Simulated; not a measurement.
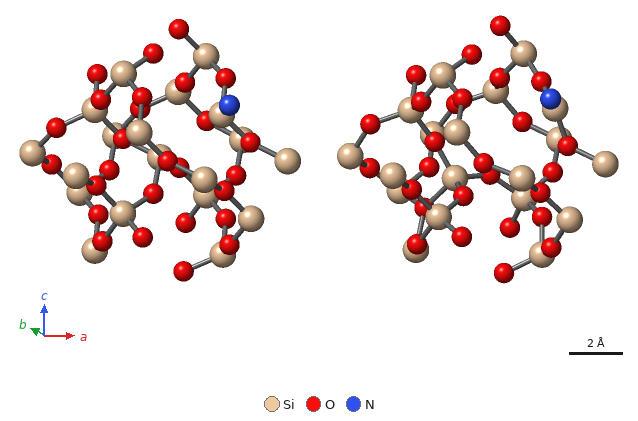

Two geometries of a defect cell of composition Si₂₄O₄₆N (cell charge +2), drawn at one scale. One is the start of a relaxation, the other its converged end. Style: ball-and-stick. Shown: the atoms within 5.0 Å of the atom that moves most (axes of the cell of the calculation, reduced to other axes (origin shifted)), slightly off an axis. Lengths and directions refer to the drawn axes.

All numbers below come from DFT, PBEsol, PAW, plane waves. (plane-wave cutoff 420 eV; k-point mesh 1 × 1 × 1; mesh shifted by (0.25, 0.25, 0.25); collinear spin; atoms relaxed in a fixed cell; force threshold 0.03 eV/Å; at most 80 steps)

**Which one is relaxed?**

The right one is the relaxed one. After 18 geometry steps the energy has fallen by 5.065 eV per cell of the calculation. The largest force component goes from 2.7 to 0.015 eV/Å. The atom that moves furthest is a Si atom (1.39 Å along [−2 1 −2]). By element the largest moves are Si 1.39 Å, O 0.47 Å, N 0.26 Å. The cell stays as it was. Near-neighbour distances that change, for instance: Si–Si 3.009 → 4.916 Å, O–Si 3.667 → 1.819 Å, Si–Si 4.428 → 3.065 Å, O–Si 1.578 → 1.784 Å. New near contacts form, among them: O–Si (3.67 → 1.82 Å). Among the angles between lasting bonds that change: Si–O–Si 140.4° → 175.6°, Si–O–Si 145.9° → 124.2°, Si–O–Si 143.1° → 123.1°.

Limits of the set-up: the cell is charged, on a uniform background, and energies carry no finite-size correction.

The PBEsol relaxation behind this (71 atoms in its input) took 16 s of wall time on one NVIDIA GB200 GPU, with 8 threads of Arm Neoverse V2. The command was `dft run in.yaml --threads 8 --pin off --max-ram 118750MiB --runs-dir r --events-out ev --progress --plain --backend cuda --devices 0, --max-vram 170GiB`. The host was shared, so the time is rough. The program was a development build.
